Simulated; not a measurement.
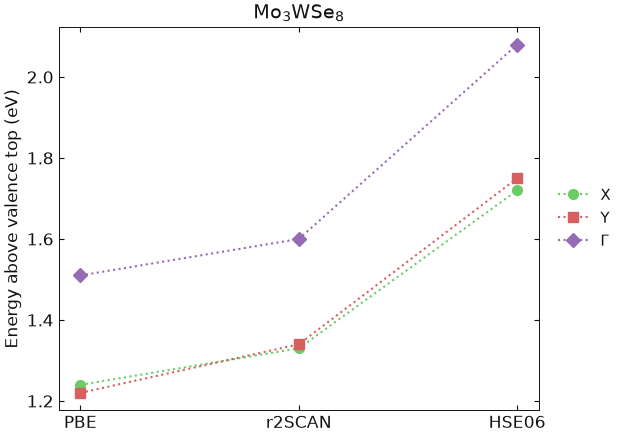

Lowest conduction level at each named k point, counted from the valence-band top at Γ, by several methods on one cell of Mo₃WSe₈, space group Pmm2 (No. 25), 12 atoms in the cell, relaxed with r2SCAN+rVV10; a = 3.30 Å, b = 13.10 Å, c = 5.72 Å, α = 90.00°, β = 90.00°, γ = 90.00°. All runs are without spin-orbit coupling and carry no moments. In reduced coordinates of the cell that was run, X is (−0.5, 0, 0) and Y is (0, 0, −0.5). The smallest gap lies off these points.

| method | program | X (eV) | Y (eV) | Γ (eV) |
| --- | --- | --- | --- | --- |
| PBE | unnamed code | 1.24 | 1.22 | 1.51 |
| r2SCAN | unnamed code | 1.33 | 1.34 | 1.60 |
| HSE06 | unnamed code | 1.72 | 1.75 | 2.08 |

One method is left out: PBE0. Predict its row. It was run as: PBE0, built-in PAW set, 4×2×4 k mesh, 420 eV cutoff, fixed occupations.

PBE0 keeps the long-range exact exchange that HSE06 screens off, so it lies above HSE06, here by 0.66 eV at X. PBE0 gives 2.38 eV at X, 2.42 eV at Y and 2.76 eV at Γ, which is +1.14 eV from PBE at X.

Does PBE0 shift these levels rigidly from PBE?

The shifts are +1.14 eV at X, +1.20 eV at Y and +1.25 eV at Γ, and at points that aren't plotted +1.25 eV (Z), +1.25 eV (T), +1.26 eV (S), +1.18 eV (U) and +1.26 eV (R): over the named points that both runs hold, a spread of 0.12 eV on a mean of 1.22 eV, so one shift describes them well.

How do the methods rank at X?

From low to high: PBE 1.24, r2SCAN 1.33, HSE06 1.72, PBE0 2.38 eV.

Settings. PBE: built-in PAW set, 8×2×4 k mesh, 420 eV cutoff, Fermi-Dirac smearing of 0.02 eV. r2SCAN: built-in PAW set, 8×2×4 k mesh, 500 eV cutoff, fixed occupations. HSE06: built-in PAW set, 4×2×4 k mesh, 420 eV cutoff, fixed occupations.

Spin-orbit coupling is left out, which matters for W, Mo and Se. The cell was built by a generator and needn't be a form met in nature. r2SCAN, HSE06 and PBE0: the PAW data sets were made with another functional. LDA, GGA and most meta-GGA functionals understate gaps. HSE06 and PBE0: the k mesh is coarse, so the values aren't converged, least of all with exact exchange. Over all k points computed the smallest gap is 0.90 eV in PBE, 1.02 eV in r2SCAN, 1.40 eV in HSE06 and 2.05 eV in PBE0, from the valence top at Γ to the conduction bottom at a point off the named ones. In reduced coordinates of the cell that was run, Z is (0, −0.5, 0), T is (0, −0.5, −0.5), S is (−0.5, 0, −0.5), U is (−0.5, −0.5, 0) and R is (−0.5, −0.5, −0.5).

Wall times with 12 atoms in the input: PBE band structure, 7.8 s; r2SCAN single point, 11 s; HSE06 single point, 2.4 min; PBE0 single point, 2.4 min. They ran on one NVIDIA H100 GPU, with 2 threads of AMD EPYC 7R13 (Zen 3). Each time covers all that its run computed. The hosts were shared, and the program was a development build.
